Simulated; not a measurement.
# Mending a single-point calculation on ThS₂

System: ThS₂ (3 atoms in the cell, total charge −4).
Method of run 1: DFT, PBE, plane waves, PAW, no spin polarisation.

The structure was built on a prototype by a generator; it need not be a known phase. Some settings of this run were made unusual or wrong on purpose. Text and figures count atoms from 1; the logs count them from 0 in places.

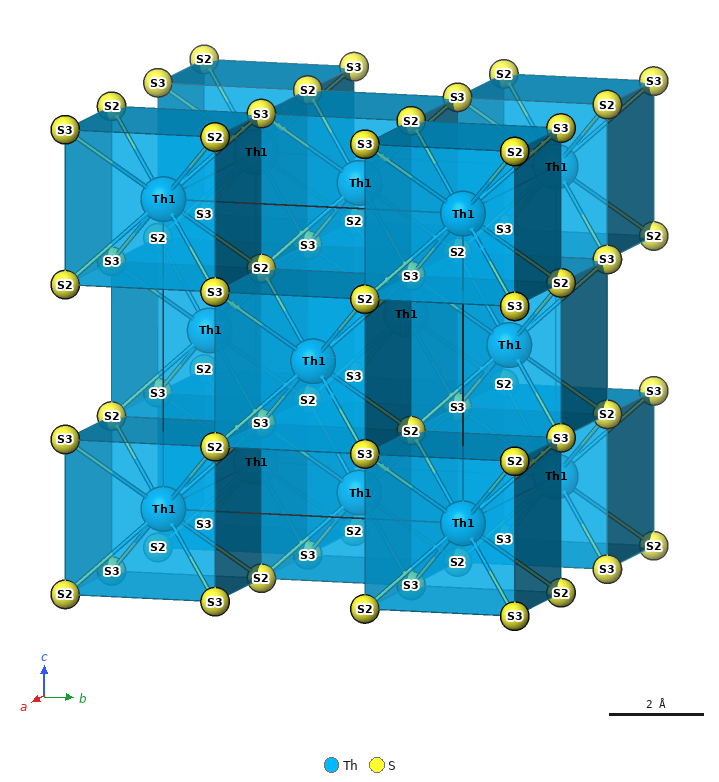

Figure 1. The structure as given in the input (polyhedral view of the cell 4 times as large as that of the calculation, set on its symmetry axes, seen slightly off an axis; polyhedra are completed across the faces of the cell; atoms are numbered from 1 in the order of the input).

**The input, run 1**
```yaml
crystal:
  lattice:
    - [0.0, 3.3378320244, 3.3378320244]
    - [3.3378320244, 0.0, 3.3378320244]
    - [3.3378320244, 3.3378320244, 0.0]
  atoms:
    - { symbol: Th, position: [0.0, 0.0, 0.0] }
    - { symbol: S, position: [0.25, 0.25, 0.25] }
    - { symbol: S, position: [0.75, 0.75, 0.75] }
basis:
  ecutwfc: 420
kpoints:
  mp_grid: { grid: [6, 6, 6] }
hamiltonian:
  xc: pbe
scf:
  occupations: { method: gaussian, width: 0.02 }
  max_iter: 50
output:
  forces: true
  eigenvalues: true
  stress: true
total_charge: -4
```

Command:
```bash
dft run input.yaml --threads 2 --pin off --max-ram 5632MiB --backend cpu --events-out ev --progress --plain --runs-dir out
```

Hardware: 2 threads of Arm Neoverse V1, 24 GiB of memory available, shared host.

**Output, shortened to warnings, some set-up lines, iterations and results (run 1)**
```
Basis set: ecut = 420 eV, 1459 PW (Γ), exchange–correlation on 64×64×64 points (8 copies of the dense FFT grid, shifted against one another)
Symmetry: 48 space group operations
k-points: 16 of 216
Initial density: superposition of atomic densities (neutral atoms scaled as one to the charged cell's electrons: chi_scale 0, normalization atom), corrected by the library's trained network
[...]
SCF iter   1: F=—  HF=-15001.817072 eV  |F-HF|=—  |Δ(HF+E_count)|=         —  Δρ=1.05e-1  dr2=1.62e1  ethr=1.77e-3  ⟨swp⟩=5.9  Hψ=1570  notcnv=0
SCF iter   2: F=—  HF=-14997.945941 eV  |F-HF|=—  |Δ(HF+E_count)|=    3.87e0  Δρ=1.29e-1  dr2=1.79e1  ethr=1.77e-3  ⟨swp⟩=8.6  Hψ=1734  notcnv=0  defer=3
SCF iter   3: F=—  HF=-14997.143540 eV  |F-HF|=—  |Δ(HF+E_count)|=   8.02e-1  Δρ=4.09e-2  dr2=3.10e0  ethr=1.77e-3  ⟨swp⟩=4.9  Hψ=1025  notcnv=0  defer=2
SCF iter   4: F=—  HF=-14996.442859 eV  |F-HF|=—  |Δ(HF+E_count)|=   7.01e-1  Δρ=1.66e-2  dr2=4.65e-1  ethr=1.77e-3  ⟨swp⟩=4.1  Hψ=809  notcnv=0  defer=3
SCF iter   5: F=—  HF=-14996.366905 eV  |F-HF|=—  |Δ(HF+E_count)|=   7.60e-2  Δρ=4.25e-3  dr2=2.22e-2  ethr=1.66e-3  ⟨swp⟩=4.3  Hψ=663  notcnv=0  defer=2
SCF iter   6: F=—  HF=-14996.364527 eV  |F-HF|=—  |Δ(HF+E_count)|=   2.38e-3  Δρ=2.48e-3  dr2=5.92e-3  ethr=7.92e-5  ⟨swp⟩=4.2  Hψ=568  notcnv=0  defer=2
SCF iter   7: F=—  HF=-14996.363397 eV  |F-HF|=—  |Δ(HF+E_count)|=   1.13e-3  Δρ=7.18e-4  dr2=5.23e-4  ethr=2.11e-5  ⟨swp⟩=3.1  Hψ=485  notcnv=0  defer=2
SCF iter   8: F=—  HF=-14996.363301 eV  |F-HF|=—  |Δ(HF+E_count)|=   9.63e-5  Δρ=6.22e-5  dr2=4.58e-6  ethr=1.87e-6  ⟨swp⟩=2.4  Hψ=551  notcnv=0  defer=2
SCF iter   9: F=—  HF=-14996.363254 eV  |F-HF|=—  |Δ(HF+E_count)|=   4.65e-5  Δρ=3.55e-5  dr2=1.55e-6  ethr=1.63e-8  ⟨swp⟩=2.1  Hψ=350  notcnv=0  defer=2
SCF iter  10: F=—  HF=-14996.363254 eV  |F-HF|=—  |Δ(HF+E_count)|=   2.82e-7  Δρ=1.18e-5  dr2=1.48e-7  ethr=5.53e-9  ⟨swp⟩=2.2  Hψ=367  notcnv=0  defer=2
SCF iter  11: F=-14996.363254 eV  HF=-14996.363254 eV  |F-HF|=2.91e-11  |Δ(HF+E_count)|=   3.78e-8  Δρ=6.09e-7  dr2=2.56e-10  ethr=3.57e-10  ⟨swp⟩=8.2  Hψ=1630  notcnv=0
SCF 1 converged in 11 iterations: F = -14996.363254 eV  dr2 = 2.56e-10
SCF converged after 11 iterations
Free energy (F): -14996.363254 eV
Harris-Foulkes:  -14996.363254 eV  (|F-HF|=2.91e-11)
Internal energy: -14996.362969 eV  (E = F + TS)
E sigma→0 (E₀):  -14996.363111 eV
Entropy (-TS):   -0.000285 eV (-0.095 meV/atom)
Fermi energy:    12.382591 eV
--- Per-component energies (eV) ---
  E_band       = 14.275441
  E_kinetic    = 511.389681
  E_local      = -654.757747  (includes V_loc(G=0)·N_el)
  E_nonlocal   = 232.074907
  E_hartree    = 197.809636
  E_xc         = -624.718306
  E_vxc        = -407.165495  (∫ρ·V_xc dr)
  E_paw        = -13256.359166  (= ΣΔE_a)
  E_vpaw       = -62.885106  (= ΣTr[D̂ρ^β])
  E_aug_tail   = 0.000003  (compensation charges beyond the density's cutoff)
  E_ewald      = -1401.801977
  E_smearing   = -0.000285  (= −TS)
  E_closure    = -0.000000  (closes the sum)
  E_deformation_potential = -65.681487  (in the stress; not in F)
  Σ components = -14996.363254   (vs F -14996.363254, Δ=0.00e0)
--- Forces (eV/Å), atoms counted from 1 ---
  atom   1  Th    -0.00000000    -0.00000000    -0.00000000
  atom   2  S     -0.00000000     0.00000000     0.00000000
  atom   3  S      0.00000000    -0.00000000     0.00000000
  max |Σ_I F_I| component: 9.25e-18 eV/Å
--- Stress (GPa, compression-positive) ---
      -21.815016      -0.000000      -0.000000
       -0.000000     -21.815016       0.000000
        0.000000       0.000000     -21.815016
  P = ⅓ Tr σ = -21.8150 GPa (-218.150 kbar)
```

Diagnose this run and give a change of the input that cures it.

The input was spoiled on purpose: a charge that the system can't hold (`total_charge`). So large a charge makes the cell unphysical, and its energy depends on the uniform background. The program still converged; that alone doesn't make its numbers results for the intended system.

A run of the same system that converges differs from this input as follows (lines with − go, lines with + come):
```diff
-  max_iter: 50
-total_charge: -4
```

**Output, shortened to warnings, some set-up lines, iterations and results (run 2)**
```
Basis set: ecut = 420 eV, 1459 PW (Γ), exchange–correlation on 64×64×64 points (8 copies of the dense FFT grid, shifted against one another)
Symmetry: 48 space group operations
k-points: 16 of 216
Initial density: superposition of atomic densities (neutral atoms: chi_scale 0, normalization atom), corrected by the library's trained network
[...]
SCF iter   1: F=—  HF=-15043.888213 eV  |F-HF|=—  |Δ(HF+E_count)|=         —  Δρ=3.66e-3  dr2=3.31e-3  ethr=1.77e-3  ⟨swp⟩=5.7  Hψ=1269  notcnv=0
SCF iter   2: F=—  HF=-15043.890325 eV  |F-HF|=—  |Δ(HF+E_count)|=   2.11e-3  Δρ=2.06e-3  dr2=1.18e-3  ethr=1.38e-5  ⟨swp⟩=2.1  Hψ=631  notcnv=0
SCF iter   3: F=—  HF=-15043.891783 eV  |F-HF|=—  |Δ(HF+E_count)|=   1.46e-3  Δρ=9.22e-4  dr2=7.10e-4  ethr=4.90e-6  ⟨swp⟩=2.2  Hψ=474  notcnv=0
SCF iter   4: F=—  HF=-15043.892220 eV  |F-HF|=—  |Δ(HF+E_count)|=   4.37e-4  Δρ=7.03e-5  dr2=3.43e-6  ethr=2.96e-6  ⟨swp⟩=2.2  Hψ=455  notcnv=0
SCF iter   5: F=—  HF=-15043.892164 eV  |F-HF|=—  |Δ(HF+E_count)|=   5.52e-5  Δρ=3.82e-5  dr2=7.17e-7  ethr=1.43e-8  ⟨swp⟩=2.2  Hψ=443  notcnv=0
SCF iter   6: F=-15043.892168 eV  HF=-15043.892168 eV  |F-HF|=3.51e-10  |Δ(HF+E_count)|=   3.18e-6  Δρ=9.51e-6  dr2=2.76e-8  ethr=4.17e-10  ⟨swp⟩=4.8  Hψ=1339  notcnv=0
SCF 1 converged in 6 iterations: F = -15043.892168 eV  dr2 = 2.76e-8
SCF converged after 6 iterations
Free energy (F): -15043.892168 eV
Harris-Foulkes:  -15043.892168 eV  (|F-HF|=3.51e-10)
Internal energy: -15043.892168 eV  (E = F + TS)
E sigma→0 (E₀):  -15043.892168 eV
Fermi energy:    10.097924 eV
--- Per-component energies (eV) ---
  E_band       = -29.593618
  E_kinetic    = 441.795134
  E_local      = -655.230398  (includes V_loc(G=0)·N_el)
  E_nonlocal   = 216.278116
  E_hartree    = 189.511293
  E_xc         = -584.442604
  E_vxc        = -354.092782  (∫ρ·V_xc dr)
  E_paw        = -13250.001735  (= ΣΔE_a)
  E_vpaw       = -57.367076  (= ΣTr[D̂ρ^β])
  E_aug_tail   = 0.000003  (compensation charges beyond the density's cutoff)
  E_ewald      = -1401.801977
  E_smearing   = -0.000000  (= −TS)
  E_closure    = 0.000000  (closes the sum)
  Σ components = -15043.892168   (vs F -15043.892168, Δ=0.00e0)
--- Forces (eV/Å), atoms counted from 1 ---
  atom   1  Th    -0.00000000     0.00000000     0.00000000
  atom   2  S      0.00000000     0.00000000    -0.00000000
  atom   3  S     -0.00000000    -0.00000000    -0.00000000
  max |Σ_I F_I| component: 1.39e-17 eV/Å
--- Stress (GPa, compression-positive) ---
       -0.000340      -0.000000      -0.000000
        0.000000      -0.000340      -0.000000
       -0.000000       0.000000      -0.000340
  P = ⅓ Tr σ = -0.0003 GPa (-0.003 kbar)
```

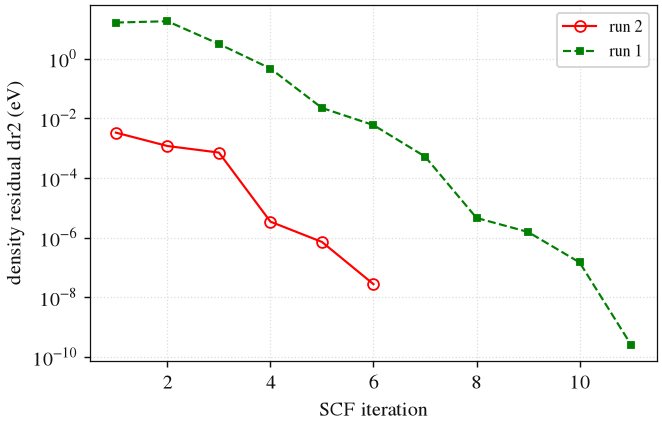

Figure 2. Convergence of the two runs: density residual dr2 against the SCF iteration. Run 2 takes 6 iterations in all, and run 1 takes 11.

**The two runs side by side**

| quantity | run 1 | run 2 |
| --- | --- | --- |
| outcome | converged | converged |
| free energy per atom (eV) | −4998.7878 | −5014.6307 |
| gap on the mesh (eV) | 0.00 | 2.60 |
| pressure (GPa) | −21.82 | 0.00 |
| largest force (eV/Å) | 0.000 | 0.000 |
| SCF iterations | 11 | 6 |
| irreducible k-points | 16 | 16 |
| plane waves at Γ | 1459 | 1459 |
| wall time (shared host) | 1.6 s | 0.87 s |

The total energies belong to different systems, so their difference says nothing on which is more stable or more accurate. A gap of 2.60 eV opens on the mesh, where run 1 has none. The pressure goes from −21.82 to 0.00 GPa. A charged cell is computed with a uniform neutralising background, so its energy and pressure depend on the cell and aren't those of a real crystal. The SCF takes 6 iterations against 11.

Notes on run 2: Spin–orbit coupling is left out, which matters for Th.
